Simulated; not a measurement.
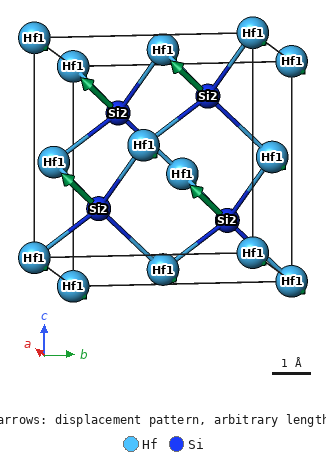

The lowest optical mode of solid HfSi (a generated structure) at a fixed volume, space group F-43m (No. 216), at the zone centre. Displacements are drawn as green arrows; their common scale and sign are arbitrary. A ball-and-stick model of the conventional cell (4 times the calculation's cell), seen from a free direction. Lengths and directions refer to the drawn axes.

Theory: DFT PBEsol, scalar-relativistic, plane waves, PAW.

The input:
```yaml
crystal:
  lattice:
    - [0.0, 2.9936, 2.9936]
    - [2.9936, 0.0, 2.9936]
    - [2.9936, 2.9936, 0.0]
  atoms:
    - { symbol: Hf, position: [0.0, 0.0, 0.0] }
    - { symbol: Si, position: [0.25, 0.25, 0.25] }
basis:
  ecutwfc: 420
kpoints:
  mp_grid: { grid: [10, 10, 10] }
hamiltonian:
  xc: pbesol
scf:
  occupations: { method: fermi_dirac, width: 0.15 }
output:
  eigenvalues: true
phonons:
  method: dfpt
  eigenvectors: true
```

Command:
```bash
dft run input.yaml --threads 4 --pin off --max-ram 12288MiB --backend cpu --events-out ev --progress --plain --runs-dir out
```

The frequencies depend somewhat on the k-mesh and the smearing.

**Is this crystal at a minimum with respect to the drawn distortion?**

Yes: this softest mode has a real frequency, and so have all others here. That speaks for this wave vector alone: the rest of the zone isn't judged here. This is the T₂ mode (triply degenerate; one member of the set is drawn) at 38.0 meV, the only optical level, infrared- and Raman-active by symmetry. The Si sublattice moves against the Hf sublattice, along [1 −1 1]; it stretches short Hf–Si bonds (2.59 Å); the kinetic energy is shared as Si 86 %, Hf 14 %. In this calculation the crystal has no gap, so free carriers would screen its infrared response.

Time and hardware: the PBEsol phonon run behind this took 18 s of wall time on 4 threads of Intel Xeon Platinum 8259CL (Skylake/Cascade Lake), with a peak memory of 0.7 GiB. The host was shared with other jobs. The program was a development build.
